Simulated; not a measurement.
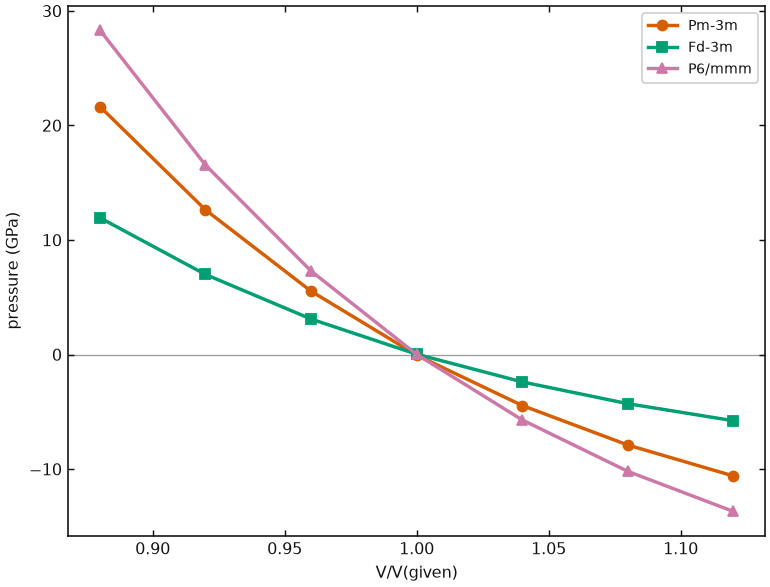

Computed with an electronic-structure code: plane-wave DFT, scalar-relativistic PAW made under PBE with cores redone for the functional, no dispersion; the given relaxed cell is scaled uniformly, energy at zero smearing counts from the unscaled cell, pressure at the given Fermi-Dirac smearing is positive in compression. Level: PBEsol, no spin polarisation.

- wave cutoff: 420 eV
- smearing width: 0.1 eV

**Figure.** Pressure against V/V(given), with one curve for each structure, for Cu.

Settings that differ: Pm-3m: k mesh 15×15×15; Fd-3m: k mesh 17×17×17; P6/mmm: k mesh 10×10×14; V(given) differs: Pm-3m 13.14 Å³/atom, Fd-3m 17.89 Å³/atom, P6/mmm 11.52 Å³/atom.

The fitted equilibrium volumes, smallest first, are P6/mmm 11.52, Pm-3m 13.13, Fd-3m 17.90 Å³/atom. The fitted bulk moduli, smallest first, are Fd-3m 68, Pm-3m 124, P6/mmm 161 GPa. For Pm-3m, the pressure falls from 21.65 GPa at V/V(given) 0.88 to −10.60 GPa at 1.12, and changes sign near 1.00. For Fd-3m, the pressure falls from 11.94 GPa at V/V(given) 0.88 to −5.78 GPa at 1.12, and changes sign near 1.00. For P6/mmm, the pressure falls from 28.32 GPa at V/V(given) 0.88 to −13.70 GPa at 1.12, and changes sign near 1.00.

Timing: 21 timed runs behind this (PBEsol equation of state) took 0.71 to 2.2 s of wall time each (median 1.8 s), on 2 threads (processor not recorded). The program was a development build.
